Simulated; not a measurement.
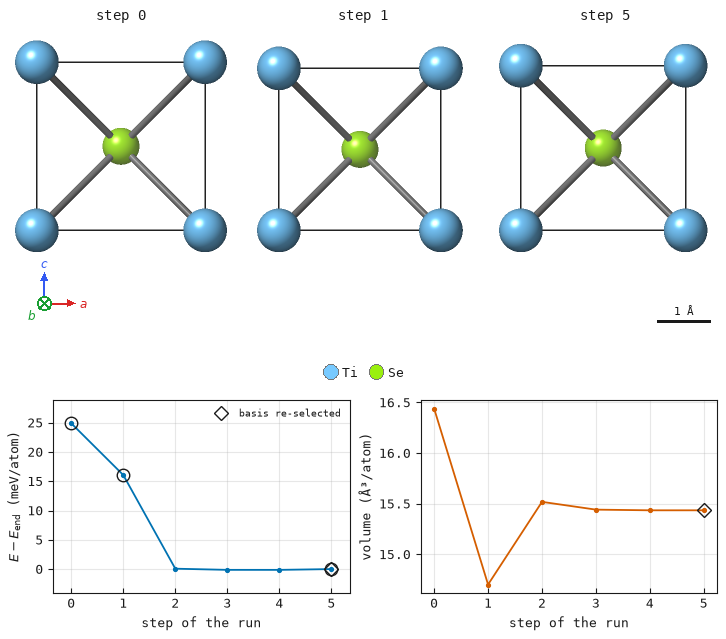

Frames of a relaxation of a crystal of TiSe (a generated structure, set up in Pm-3m), marked on the history of the run. A ball-and-stick model of the cell of the calculation, seen along the b axis.

The run lets cell and atoms move.

Theory: Kohn-Sham DFT of a periodic cell, PBEsol with D4, built-in PAW.

Input file:
```yaml
crystal:
  lattice:
    - [3.20359, 0.0, 0.0]
    - [0.0, 3.20359, 0.0]
    - [0.0, 0.0, 3.20359]
  atoms:
    - { symbol: Ti, position: [0.0, 0.0, 0.0] }
    - { symbol: Se, position: [0.5, 0.5, 0.5] }
hamiltonian:
  xc: pbesol
  pseudopotentials: { kind: paw }
  dispersion: d4
kpoints:
  mp_grid: { grid: [8, 8, 8] }
scf:
  occupations: { method: fermi_dirac, width: 0.05 }
output:
  forces: true
  stress: true
  eigenvalues: true
  write_density: true
  write_potential: true
  elf: true
  volumetric_format: npy
relax:
  f_tol: 0.01
  max_steps: 40
  cell: { stress_tol: 0.05 }
```

Run as
```bash
dft run input.yaml --threads 2 --pin off --max-ram 5632MiB --backend cpu --events-out ev --progress --plain --runs-dir out
```

**What happens along the run?**

The energy falls by 24.9 meV per atom in 4 accepted moves (5 points after the start). All forces vanish by symmetry, so only the cell relaxes. The pressure goes from −7.51 to 0.01 GPa. The SCF was repeated once at an unchanged geometry on a basis and grid sized afresh for the cell, which shifted the energy by 0.1 meV per atom at most. The atoms keep their places relative to the cell (all moves are under 0.005 Å). Cell: a = b = c 3.204 → 3.137 Å (−2.1 %). Volume −6.1 %. Among the contacts that change: Ti–Ti 3.204 → 3.137 Å, Se–Ti 2.774 → 2.717 Å. The space group stays Pm-3m (No. 221). Cost: 7.7 s on 2 threads of Intel(R) Xeon(R) Processor @ 2.70GHz (shared host), peak memory 0.37 GiB. Energy changes below include the shifts from bases selected anew. From step 0 to 1: volume −10.6 %, energy −8.8 meV per atom. From step 1 to 5: volume +5.0 %, energy −16.1 meV per atom.

| step | E − E(0), meV/atom | pressure, GPa | volume, Å³/atom | note |
| --- | --- | --- | --- | --- |
| 0 | 0.00 | -7.51 | 16.439 |  |
| 1 | -8.84 | 7.44 | 14.702 |  |
| 2 | -24.83 | -0.73 | 15.518 |  |
| 3 | -25.03 | -0.06 | 15.442 |  |
| 4 | -25.03 | 0.00 | 15.435 |  |
| 5 | -24.90 | 0.01 | 15.435 | same geometry, new basis |
